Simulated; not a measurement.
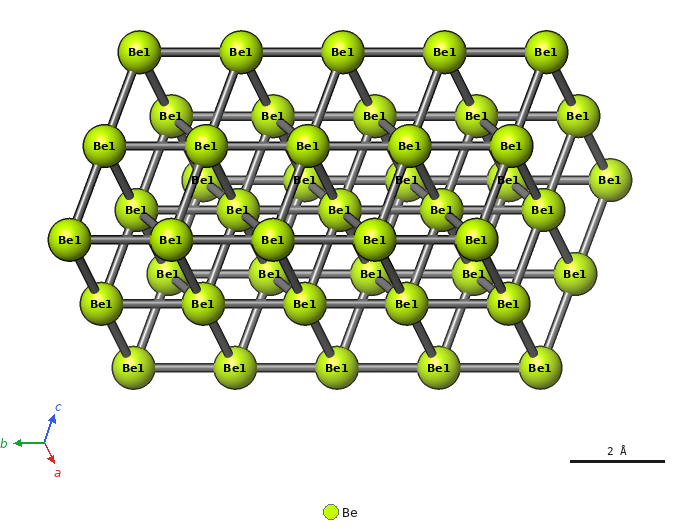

Figure 1. The structure (ball-and-stick view of the cell of the calculation, repeated 2 × 4 × 2, seen at an oblique angle; atoms are numbered from 1 in the order of the input). Near neighbours in the crystal (not all of them lie inside the picture): Be has 8 Be at 2.17 Å.

**What a change does: single-point calculation on Be**

System: Be (1 atom in the cell).
Method of run 1: DFT, PBE, all-electron LAPW, scalar-relativistic, no spin polarisation.

Text and figures count atoms from 1; the logs count them from 0 in places.

Input, run 1:
```yaml
crystal:
  lattice:
    - [-1.2409627004, 1.2409627004, 1.268988807]
    - [1.2409627004, -1.2409627004, 1.268988807]
    - [1.2409627004, 1.2409627004, -1.268988807]
  atoms:
    - { symbol: Be, position: [0.0, 0.0, 0.0] }
kpoints:
  mp_grid: { grid: [20, 20, 20] }
scf:
  occupations: { method: fermi_dirac, width: 0.05 }
hamiltonian:
  xc: pbe
  pseudopotentials: { kind: all_electron, lapw: { basis_error: 0.001 } }
output:
  forces: true
  stress: true
  eigenvalues: true
```

Launched with:
```bash
dft run input.yaml --threads 1 --pin off --max-ram 2048MiB --backend cpu --events-out ev --progress --plain --runs-dir out
```

Hardware: 1 thread of AMD EPYC (Zen 5), 16 GiB of memory available, shared host.

Output, shortened to warnings, some set-up lines, iterations and results (run 1):
```
Basis set: ecut = 153.68540249941768 eV, 43 PW (Γ), exchange–correlation at level 2
Symmetry: 16 space group operations
k-points: 641 of 8000
Initial density: superposition of atomic densities (chi_scale 0.1, normalization cell)
[...]
SCF iter   1: F=—  HF=-401.816949 eV  |F-HF|=—  |Δ(HF+E_count)|=         —  Δρ=3.74e-3  dr2=5.05e-4  ethr=1.26e-5  ⟨swp⟩=3.6  Hψ=35009  notcnv=0
SCF iter   2: F=—  HF=-401.812457 eV  |F-HF|=—  |Δ(HF+E_count)|=   4.49e-3  Δρ=1.85e-3  dr2=1.23e-4  ethr=1.26e-5  ⟨swp⟩=2.0  Hψ=10734  notcnv=0
SCF iter   3: F=—  HF=-401.811741 eV  |F-HF|=—  |Δ(HF+E_count)|=   7.17e-4  Δρ=1.74e-4  dr2=1.08e-6  ethr=2.69e-8  ⟨swp⟩=2.0  Hψ=18456  notcnv=0
SCF iter   4: F=-401.811746 eV  HF=-401.811746 eV  |F-HF|=7.22e-9  |Δ(HF+E_count)|=   4.90e-6  Δρ=9.68e-6  dr2=3.37e-9  ethr=2.69e-8  ⟨swp⟩=2.0  Hψ=10737  notcnv=0
SCF 1 converged in 4 iterations: F = -401.811746 eV  dr2 = 3.37e-9
SCF converged after 4 iterations
Free energy (F): -401.811746 eV
Harris-Foulkes:  -401.811746 eV  (|F-HF|=7.22e-9)
Internal energy: -401.810613 eV  (E = F + TS)
E sigma→0 (E₀):  -401.811179 eV
Entropy (-TS):   -0.001132 eV (-1.132 meV/atom)
Fermi energy:    9.596258 eV
--- Per-component energies (eV) ---
  E_band       = -175.350544
  E_kinetic    = 399.317424
  E_xc         = -79.435680
  E_electrostatic = -721.692357  (all electrons and nuclei)
  E_smearing   = -0.001132  (= −TS)
  E_closure    = 0.000000  (closes the sum)
  E_atoms      = -398.180714  (free atoms, spherical and without spin; not in F)
  Σ components = -401.811746   (vs F -401.811746, Δ=0.00e0)
  Basis errors (estimates in eV, not in F): energy 8.0e-4 per atom: plane waves 8.0e-4 (4.4e-4 summed), levels above the bands 4.9e-161, relativity 1.9e-9, radial functions 5.5e-6, core shells 0.0e0; eigenvalues (radial functions only) 9.9e-4; not estimated: angular momenta, meshes, grids; target …
--- Forces (eV/Å), atoms counted from 1 ---
  atom   1  Be     0.00000000    -0.00000000    -0.00000000
  max |Σ_I F_I| component: 1.79e-31 eV/Å
--- Stress (GPa, compression-positive) ---
        0.920338      -0.000000      -0.000000
       -0.000000       0.920338       0.000000
       -0.000000       0.000000      -1.878102
  P = ⅓ Tr σ = -0.0125 GPa (-0.125 kbar)
```

The input of run 2 differs as follows (lines with − go, lines with + come):
```diff
-  mp_grid: { grid: [20, 20, 20] }
+  mp_grid: { grid: [10, 10, 10] }
-  occupations: { method: fermi_dirac, width: 0.05 }
+  occupations: { method: methfessel_paxton, width: 0.05 }
```

What does this change do to the results?

The energy of run 2 (smearing taken to zero) is 8.9 meV per atom higher, the joint effect of these numerical settings. The number of SCF iterations is the same. The irreducible k-points go from 641 to 102.

Output, shortened to warnings, some set-up lines, iterations and results (run 2):
```
Basis set: ecut = 153.68540249941768 eV, 43 PW (Γ), exchange–correlation at level 2
Symmetry: 16 space group operations
k-points: 102 of 1000
Initial density: superposition of atomic densities (chi_scale 0.1, normalization cell)
[...]
SCF iter   1: F=—  HF=-401.807472 eV  |F-HF|=—  |Δ(HF+E_count)|=         —  Δρ=3.57e-3  dr2=4.55e-4  ethr=1.14e-5  ⟨swp⟩=3.7  Hψ=5571  notcnv=0
SCF iter   2: F=—  HF=-401.802975 eV  |F-HF|=—  |Δ(HF+E_count)|=   4.50e-3  S|Δr|=    0.00e0  Δρ=1.76e-3  dr2=1.11e-4  ethr=1.14e-5  ⟨swp⟩=2.0  Hψ=1698  notcnv=0
SCF iter   3: F=—  HF=-401.802255 eV  |F-HF|=—  |Δ(HF+E_count)|=   7.20e-4  S|Δr|=    0.00e0  Δρ=1.68e-4  dr2=9.91e-7  ethr=2.48e-8  ⟨swp⟩=2.0  Hψ=2921  notcnv=0
SCF iter   4: F=-401.802260 eV  HF=-401.802260 eV  |F-HF|=7.83e-9  |Δ(HF+E_count)|=   4.87e-6  S|Δr|=    0.00e0  Δρ=9.89e-6  dr2=3.50e-9  ethr=2.48e-8  ⟨swp⟩=2.0  Hψ=1698  …
SCF 1 converged in 4 iterations: F = -401.802260 eV  dr2 = 3.50e-9
SCF converged after 4 iterations
Stability not checked: this state was not tested for a lower state beside it, because cold or Methfessel-Paxton smearing, or corrected tetrahedra, fill the levels in a way that the test cannot read (fill_not_monotonic; see scf.lower_state_search)
Free energy (F): -401.802260 eV
Harris-Foulkes:  -401.802260 eV  (|F-HF|=7.83e-9)
Internal energy: -401.802154 eV  (E = F + TS)
E sigma→0 (E₀):  -401.802234 eV
Entropy (-TS):   -0.000105 eV (-0.105 meV/atom)
Fermi energy:    9.536399 eV
--- Per-component energies (eV) ---
  E_band       = -175.336828
  E_kinetic    = 399.322117
  E_xc         = -79.435192
  E_electrostatic = -721.689080  (all electrons and nuclei)
  E_smearing   = -0.000105  (= −TS)
  E_closure    = 0.000000  (closes the sum)
  E_atoms      = -398.180714  (free atoms, spherical and without spin; not in F)
  Σ components = -401.802260   (vs F -401.802260, Δ=0.00e0)
  Basis errors (estimates in eV, not in F): energy 8.0e-4 per atom: plane waves 8.0e-4 (4.4e-4 summed), levels above the bands 0.0e0, relativity 2.0e-9, radial functions 5.5e-6, core shells 0.0e0; eigenvalues (radial functions only) 9.8e-4; not estimated: angular momenta, meshes, grids; target …
--- Forces (eV/Å), atoms counted from 1 ---
  atom   1  Be     0.00000000    -0.00000000    -0.00000000
  max |Σ_I F_I| component: 9.86e-32 eV/Å
--- Stress (GPa, compression-positive) ---
        0.669069      -0.000000      -0.000000
       -0.000000       0.669069      -0.000000
       -0.000000      -0.000000      -1.105776
  P = ⅓ Tr σ = 0.0775 GPa (0.775 kbar)
```

The two runs side by side:

```tsv
quantity	run 1	run 2
outcome	converged	converged
free energy per atom (eV)	−401.8117	−401.8023
energy per atom, smearing taken to zero (eV)	−401.8112	−401.8022
pressure (GPa)	−0.01	0.08
largest force (eV/Å)	0.000	0.000
SCF iterations	4	4
irreducible k-points	641	102
plane waves at Γ	43	43
wall time (shared host)	3.2 s	0.58 s
```

For run 2: These settings are looser than, or depart from, a standard set-up, so the numbers are not reference values for this system.
